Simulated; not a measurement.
**Geometry relaxation of AlIn2Sb3 (part 1 of 2)**

AlIn2Sb3 (P3m1, 6 atoms in the cell), computed with DFT, r2SCAN, plane waves, PAW, no spin polarisation.

The structure was built on a prototype by a generator; it need not be a known phase. The geometry comes from this level: PBE. Figures and captions count atoms from 1; the log counts them from 0 in places.

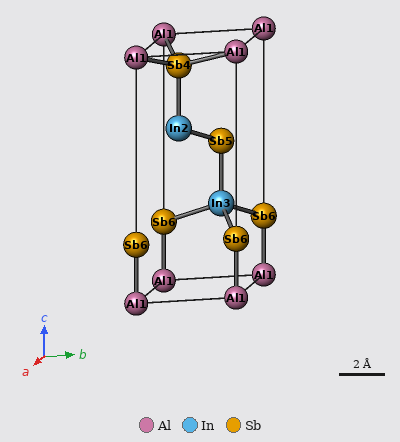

Figure 1. The input geometry (ball-and-stick view of the cell of the calculation, seen slightly off an axis; atoms are numbered from 1 in the order of the input). An atom can appear more than once, as a periodic image. Near neighbours in the periodic cell (some may lie outside the picture): Al has 4 Sb at 2.69 to 2.77 Å; In has 4 Sb at 2.84 to 2.88 Å; Sb has 3 Al at 2.77 Å and 1 In at 2.88 Å; Sb has 4 In at 2.84 to 2.86 Å; Sb has 1 Al at 2.69 Å and 3 In at 2.84 Å.

## Results in brief

| quantity | value |
| --- | --- |
| outcome | converged |
| space group (tolerance 0.01 Å) | P3m1 (156) |
| electrons treated | 74 |
| free energy | −31262.8389 eV |
| Fermi energy | 6.901 eV |
| pressure | 0.00 GPa |
| final volume | 199.16 Å³ |
| largest force (length of the vector) at the end | 0.004 eV/Å |
| final cell | a = 4.545 Å, b = 4.545 Å, c = 11.131 Å, α = 90.00°, β = 90.00°, γ = 120.00° |
| hardware | 4 threads of Intel Xeon (Sapphire Rapids), 32 GiB of memory available, shared host |
| wall time | 25 s (CPU time 94 s) |
| peak memory | 1.1 GiB |

## Input file
```yaml
crystal:
  lattice:
    - [4.5965458602, 0.0, 0.0]
    - [-2.2982729301, 3.9807254846, 0.0]
    - [0.0, 0.0, 11.2613828389]
  atoms:
    - { symbol: Al, position: [0.0, 0.0, -0.0005539203] }
    - { symbol: In, position: [0.6666666667, 0.3333333333, 0.6727496266] }
    - { symbol: In, position: [0.3333333333, 0.6666666667, 0.328677497] }
    - { symbol: Sb, position: [0.6666666667, 0.3333333333, 0.9280636694] }
    - { symbol: Sb, position: [0.3333333333, 0.6666666667, 0.5825017088] }
    - { symbol: Sb, position: [0.0, 0.0, 0.2385614184] }
kpoints:
  mp_grid: { grid: [6, 6, 2] }
hamiltonian:
  xc: r2scan
scf:
  occupations: { method: fermi_dirac, width: 0.02 }
relax:
  f_tol: 0.005
  cell: {}
```

Launched with:
```bash
dft run input.yaml --threads 4 --pin off --max-ram 6451MiB --backend cpu --events-out ev --progress --plain --runs-dir out
```

## Output
```
Engine: dft, x86_64-unknown-linux-gnu
Pseudopotentials: kind: paw
Pseudopotential: Al, paw, valence charge 3, recommended cutoff 500 eV (meta_gga), Al.paw
Pseudopotential: In, paw, valence charge 13, recommended cutoff 500 eV (meta_gga), In.paw
Pseudopotential: Sb, paw, valence charge 15, recommended cutoff 500 eV (meta_gga), Sb.paw
Functional definition: r2SCAN
  parameter k0 = 0.174
  parameter k1 = 0.065
  parameter a1 = 4.9479
  exchange = r2scan_x(k0 = k0, k1 = k1, a1 = a1)
  correlation = r2scan_c
Crystal: 6 atoms, lattice volume = 206.056 Å³
Basis set: ecut = 500 eV, 5291 PW (Γ), exchange–correlation on 144×144×360 points (64 copies of the dense FFT grid, shifted against one another)
Bands: 45, of which v1, the nominal top of the filled ones, is band 37 counted from 1 (36 counted from 0)
Symmetry: 6 space group operations
Space group: P3m1 (ITA 156), of the structure as read, at distance tolerance 5.9e-5 Å
k-points: 14 of 72 (time reversal used)
Non-local potential: Al, projectors of the file, l = 0: 2, l = 1: 2, l = 2: 1
Non-local potential: In, projectors of the file, l = 0: 2, l = 1: 2, l = 2: 2, l = 3: 2
Non-local potential: Sb, projectors of the file, l = 0: 2, l = 1: 2, l = 2: 2, l = 3: 2
PAW form: soft (Blöchl's): semilocal exchange-correlation on the pseudo side does not see the compensation charge
PAW frozen core: Al, regenerated for the run's functional (the file was generated under x = pbe(κ = 0.804, μ = 0.2195149727645171), c = pbe(β = 0.06672455060314922))
PAW frozen core: In, regenerated for the run's functional (the file was generated under x = pbe(κ = 0.804, μ = 0.2195149727645171), c = pbe(β = 0.06672455060314922))
PAW frozen core: Sb, regenerated for the run's functional (the file was generated under x = pbe(κ = 0.804, μ = 0.2195149727645171), c = pbe(β = 0.06672455060314922))
PAW one-centre angular grid: Al, 302 points (default); XC on 160 Gauss nodes
PAW one-centre angular grid: In, 590 points (default); XC on 289 of its mesh's 2783 points in the sphere
PAW one-centre angular grid: Sb, 590 points (default); XC on 160 Gauss nodes
Initial density: superposition of atomic densities (neutral atoms: chi_scale 0, normalization atom), corrected by the library's trained network
Initial wavefunctions: pseudopotential atomic-orbital guess
Functional: x = r2scan, c = r2scan; τ floored in thin density (d = 2e-4 eV/Å³)
SCF iter   1: F=—  HF=-31262.788480 eV  |F-HF|=—  |Δ(HF+E_count)|=         —  Δρ=5.46e-3  dr2=6.82e-2  dr2_τ=1.67e-2  ethr=1.77e-3  ⟨swp⟩=8.4  Hψ=2805  notcnv=0  defer=4
preconditioner: auto → Resta (q_TF=auto, 2.300 Å⁻¹)  ε∞=2.8  [insulator: Δε(μ)=0.299 eV  Ē_g=12.659 eV  σ=0.020 eV  W_gap=1.00  n_scr=38 (ndim 8)  ℏωp=17.2 eV  f_vac=0.090  D(μ)=0.00/eV (n_scr^D=0)  ε∞_Penn≈2.8]
SCF iter   2: F=—  HF=-31262.805344 eV  |F-HF|=—  |Δ(HF+E_count)|=   1.69e-2  Δρ=2.34e-3  dr2=1.01e-2  dr2_τ=1.74e-4  ethr=9.22e-5  ⟨swp⟩=3.6  Hψ=1189  notcnv=0  defer=36
SCF iter   3: F=—  HF=-31262.804774 eV  |F-HF|=—  |Δ(HF+E_count)|=   5.70e-4  Δρ=8.95e-4  dr2=1.97e-3  dr2_τ=3.63e-5  ethr=1.37e-5  ⟨swp⟩=2.1  Hψ=777  notcnv=0  defer=22
automatic band count: iteration 3 solves 44 bands in place of 45: the levels show a gap, and the empty bands left out lie too high to hold charge; the band table lists the bands solved (type scf.n_extra_bands for more)
SCF iter   4: F=—  HF=-31262.804773 eV  |F-HF|=—  |Δ(HF+E_count)|=   1.21e-6  Δρ=2.14e-4  dr2=1.60e-4  dr2_τ=3.98e-6  ethr=2.66e-6  ⟨swp⟩=2.0  Hψ=779  notcnv=0  defer=22
SCF iter   5: F=—  HF=-31262.804799 eV  |F-HF|=—  |Δ(HF+E_count)|=   2.59e-5  Δρ=6.18e-5  dr2=1.28e-5  dr2_τ=2.98e-7  ethr=2.16e-7  ⟨swp⟩=2.1  Hψ=770  notcnv=0  defer=22
SCF iter   6: F=—  HF=-31262.804773 eV  |F-HF|=—  |Δ(HF+E_count)|=   2.57e-5  Δρ=1.87e-5  dr2=2.82e-6  dr2_τ=3.75e-8  ethr=1.73e-8  ⟨swp⟩=2.0  Hψ=870  notcnv=0  defer=22
SCF iter   7: F=—  HF=-31262.804773 eV  |F-HF|=—  |Δ(HF+E_count)|=   6.58e-8  Δρ=6.71e-6  dr2=1.67e-7  dr2_τ=2.69e-9  ethr=3.81e-9  ⟨swp⟩=2.9  Hψ=1085  notcnv=0  defer=22
SCF iter   8: F=-31262.804773 eV  HF=-31262.804773 eV  |F-HF|=2.61e-9  |Δ(HF+E_count)|=   7.88e-8  Δρ=1.90e-6  dr2=8.30e-9  dr2_τ=1.75e-10  ethr=1.35e-10  ⟨swp⟩=4.4  Hψ=2026  notcnv=0
SCF 1 converged in 8 iterations: F = -31262.804773 eV  dr2 = 8.30e-9
  greatest PAW one-centre occupation: 0.993 electrons in one spin orbital (limit 2), on the Sb atom at site 5 (counted from 0), in its partial waves of l = 2
relax step   1: F+E_penalty+E_count = -31262.80477337 eV  Δ(F+E_penalty+E_count) = +0.000e0 eV  max|allowed force component| = 5.643e-2 eV/Å  Δτ_max = 0.0000 Å  P = -1.511 GPa  Ω = 206.056 Å³  (8 SCF iters, dr2 threshold 1.00e-7 eV, accepted)
Crystal: 6 atoms, lattice volume = 193.841 Å³
Basis set: ecut = 500 eV, 4907 PW (Γ), exchange–correlation on 144×144×360 points (64 copies of the dense FFT grid, shifted against one another)
Initial density: handed on by an earlier stage of this run
Initial wavefunctions: those handed on with the density
iter 1 solved again at ethr=1.38e-5 eV; its pass at ethr=3.10e-3 eV (dr2=1.02e-2 eV) is discarded
SCF iter   1: F=—  HF=-31262.629198 eV  |F-HF|=—  |Δ(HF+E_count)|=         —  Δρ=1.92e-3  dr2=9.86e-3  dr2_τ=1.10e-1  ethr=1.38e-5  ⟨swp⟩=3.6  Hψ=3369  notcnv=0
automatic band count: iteration 1 solves 42 bands in place of 45: the levels show a gap, and the empty bands left out lie too high to hold charge; the band table lists the bands solved (type scf.n_extra_bands for more)
preconditioner: auto → Resta (q_TF=auto, 2.324 Å⁻¹)  ε∞=3.1  [insulator: Δε(μ)=0.633 eV  Ē_g=12.110 eV  σ=0.020 eV  W_gap=1.00  n_scr=38 (ndim 8)  ℏωp=17.7 eV  f_vac=0.049  D(μ)=0.00/eV (n_scr^D=0)  ε∞_Penn≈3.1]
SCF iter   2: F=—  HF=-31262.810607 eV  |F-HF|=—  |Δ(HF+E_count)|=   1.81e-1  Δρ=1.44e-3  dr2=4.44e-3  dr2_τ=5.70e-5  ethr=1.33e-5  ⟨swp⟩=4.9  Hψ=1585  notcnv=0
SCF iter   3: F=—  HF=-31262.811188 eV  |F-HF|=—  |Δ(HF+E_count)|=   5.80e-4  Δρ=6.57e-4  dr2=1.07e-3  dr2_τ=9.35e-6  ethr=5.99e-6  ⟨swp⟩=1.3  Hψ=603  notcnv=0
SCF iter   4: F=—  HF=-31262.811369 eV  |F-HF|=—  |Δ(HF+E_count)|=   1.81e-4  Δρ=1.15e-4  dr2=4.63e-5  dr2_τ=6.31e-7  ethr=1.44e-6  ⟨swp⟩=2.0  Hψ=756  notcnv=0
SCF iter   5: F=—  HF=-31262.811350 eV  |F-HF|=—  |Δ(HF+E_count)|=   1.94e-5  Δρ=5.85e-5  dr2=1.36e-5  dr2_τ=2.46e-7  ethr=6.25e-8  ⟨swp⟩=2.9  Hψ=1103  notcnv=0
SCF iter   6: F=—  HF=-31262.811350 eV  |F-HF|=—  |Δ(HF+E_count)|=   9.31e-8  Δρ=2.37e-5  dr2=1.59e-6  dr2_τ=2.19e-8  ethr=1.84e-8  ⟨swp⟩=2.5  Hψ=848  notcnv=0
SCF iter   7: F=-31262.811350 eV  HF=-31262.811350 eV  |F-HF|=2.32e-8  |Δ(HF+E_count)|=   1.38e-7  Δρ=1.19e-5  dr2=2.66e-7  dr2_τ=5.08e-9  ethr=8.11e-10  ⟨swp⟩=5.1  Hψ=2122  notcnv=0
SCF 2 converged in 7 iterations: F = -31262.811350 eV  dr2 = 2.66e-7
relax step   2: F+E_penalty+E_count = -31262.81134979 eV  Δ(F+E_penalty+E_count) = -6.576e-3 eV  max|allowed force component| = 1.893e-1 eV/Å  Δτ_max = 0.0322 Å  P = +1.418 GPa  Ω = 193.841 Å³  energy of the carried Pulay correction = +6.067e-4 eV  (7 SCF iters, dr2 threshold 6.00e-7 eV, accepted)
Crystal: 6 atoms, lattice volume = 199.062 Å³
Basis set: ecut = 500 eV, 5027 PW (Γ), exchange–correlation on 144×144×360 points (64 copies of the dense FFT grid, shifted against one another)
iter 1 solved again at ethr=1.22e-5 eV; its pass at ethr=3.10e-3 eV (dr2=9.00e-3 eV) is discarded
SCF iter   1: F=—  HF=-31262.739855 eV  |F-HF|=—  |Δ(HF+E_count)|=         —  Δρ=1.82e-3  dr2=9.07e-3  dr2_τ=8.06e-2  ethr=1.22e-5  ⟨swp⟩=2.7  Hψ=3194  notcnv=0
automatic band count: iteration 1 solves 42 bands in place of 45: the levels show a gap, and the empty bands left out lie too high to hold charge; the band table lists the bands solved (type scf.n_extra_bands for more)
preconditioner: auto → Resta (q_TF=auto, 2.313 Å⁻¹)  ε∞=3.1  [insulator: Δε(μ)=0.610 eV  Ē_g=11.977 eV  σ=0.020 eV  W_gap=1.00  n_scr=38 (ndim 8)  ℏωp=17.5 eV  f_vac=0.076  D(μ)=0.00/eV (n_scr^D=0)  ε∞_Penn≈3.1]
SCF iter   2: F=—  HF=-31262.837374 eV  |F-HF|=—  |Δ(HF+E_count)|=   9.75e-2  Δρ=1.19e-3  dr2=2.77e-3  dr2_τ=8.06e-5  ethr=1.22e-5  ⟨swp⟩=3.6  Hψ=1378  notcnv=0
SCF iter   3: F=—  HF=-31262.837539 eV  |F-HF|=—  |Δ(HF+E_count)|=   1.64e-4  Δρ=6.83e-4  dr2=8.59e-4  dr2_τ=1.02e-5  ethr=3.75e-6  ⟨swp⟩=1.2  Hψ=591  notcnv=0
SCF iter   4: F=—  HF=-31262.837661 eV  |F-HF|=—  |Δ(HF+E_count)|=   1.22e-4  Δρ=9.00e-5  dr2=4.95e-5  dr2_τ=1.14e-6  ethr=1.16e-6  ⟨swp⟩=2.0  Hψ=750  notcnv=0
SCF iter   5: F=—  HF=-31262.837638 eV  |F-HF|=—  |Δ(HF+E_count)|=   2.29e-5  Δρ=4.85e-5  dr2=8.06e-6  dr2_τ=1.25e-7  ethr=6.69e-8  ⟨swp⟩=2.7  Hψ=988  notcnv=0
SCF iter   6: F=—  HF=-31262.837639 eV  |F-HF|=—  |Δ(HF+E_count)|=   1.23e-6  Δρ=1.67e-5  dr2=9.29e-7  dr2_τ=2.05e-8  ethr=1.09e-8  ⟨swp⟩=2.0  Hψ=717  notcnv=0
SCF iter   7: F=-31262.837639 eV  HF=-31262.837639 eV  |F-HF|=6.31e-9  |Δ(HF+E_count)|=   6.26e-8  Δρ=5.42e-6  dr2=8.07e-8  dr2_τ=1.20e-9  ethr=8.11e-10  ⟨swp⟩=5.0  Hψ=2106  notcnv=0
SCF 3 converged in 7 iterations: F = -31262.837639 eV  dr2 = 8.07e-8
relax step   3: F+E_penalty+E_count = -31262.83763928 eV  Δ(F+E_penalty+E_count) = -2.629e-2 eV  max|allowed force component| = 9.877e-2 eV/Å  Δτ_max = 0.0393 Å  P = -0.002 GPa  Ω = 199.062 Å³  energy of the carried Pulay correction = +3.429e-4 eV  (7 SCF iters, dr2 threshold 6.00e-7 eV, accepted)
Crystal: 6 atoms, lattice volume = 199.864 Å³
Basis set: ecut = 500 eV, 5063 PW (Γ), exchange–correlation on 144×144×360 points (64 copies of the dense FFT grid, shifted against one another)
iter 1 solved again at ethr=3.89e-6 eV; its pass at ethr=3.10e-3 eV (dr2=2.88e-3 eV) is discarded
SCF iter   1: F=—  HF=-31262.817350 eV  |F-HF|=—  |Δ(HF+E_count)|=         —  Δρ=9.74e-4  dr2=2.93e-3  dr2_τ=2.40e-2  ethr=3.89e-6  ⟨swp⟩=3.6  Hψ=3193  notcnv=0
automatic band count: iteration 1 solves 42 bands in place of 45: the levels show a gap, and the empty bands left out lie too high to hold charge; the band table lists the bands solved (type scf.n_extra_bands for more)
preconditioner: auto → Resta (q_TF=auto, 2.312 Å⁻¹)  ε∞=3.1  [insulator: Δε(μ)=0.533 eV  Ē_g=11.970 eV  σ=0.020 eV  W_gap=1.00  n_scr=38 (ndim 8)  ℏωp=17.4 eV  f_vac=0.071  D(μ)=0.00/eV (n_scr^D=0)  ε∞_Penn≈3.1]
SCF iter   2: F=—  HF=-31262.838183 eV  |F-HF|=—  |Δ(HF+E_count)|=   2.08e-2  Δρ=6.51e-4  dr2=8.36e-4  dr2_τ=2.35e-5  ethr=3.89e-6  ⟨swp⟩=3.1  Hψ=1347  notcnv=0
SCF iter   3: F=—  HF=-31262.838217 eV  |F-HF|=—  |Δ(HF+E_count)|=   3.38e-5  Δρ=3.60e-4  dr2=2.34e-4  dr2_τ=2.93e-6  ethr=1.13e-6  ⟨swp⟩=2.0  Hψ=627  notcnv=0
SCF iter   4: F=—  HF=-31262.838214 eV  |F-HF|=—  |Δ(HF+E_count)|=   3.29e-6  Δρ=4.54e-5  dr2=1.18e-5  dr2_τ=4.05e-7  ethr=3.16e-7  ⟨swp⟩=2.0  Hψ=755  notcnv=0
SCF iter   5: F=—  HF=-31262.838213 eV  |F-HF|=—  |Δ(HF+E_count)|=   5.51e-7  Δρ=2.19e-5  dr2=1.38e-6  dr2_τ=2.41e-8  ethr=1.60e-8  ⟨swp⟩=2.0  Hψ=1106  notcnv=0
SCF iter   6: F=-31262.838214 eV  HF=-31262.838214 eV  |F-HF|=7.27e-9  |Δ(HF+E_count)|=   5.34e-7  Δρ=7.10e-6  dr2=1.53e-7  dr2_τ=5.87e-9  ethr=8.11e-10  ⟨swp⟩=5.0  Hψ=2097  notcnv=0
SCF 4 converged in 6 iterations: F = -31262.838214 eV  dr2 = 1.53e-7
relax step   4: F+E_penalty+E_count = -31262.83821392 eV  Δ(F+E_penalty+E_count) = -5.746e-4 eV  max|allowed force component| = 5.617e-2 eV/Å  Δτ_max = 0.0233 Å  P = -0.154 GPa  Ω = 199.864 Å³  energy of the carried Pulay correction = +3.030e-4 eV  (6 SCF iters, dr2 threshold 6.00e-7 eV, accepted)
Crystal: 6 atoms, lattice volume = 199.155 Å³
Basis set: ecut = 500 eV, 5051 PW (Γ), exchange–correlation on 144×144×360 points (64 copies of the dense FFT grid, shifted against one another)
iter 1 solved again at ethr=8.12e-7 eV; its pass at ethr=3.10e-3 eV (dr2=6.01e-4 eV) is discarded
```
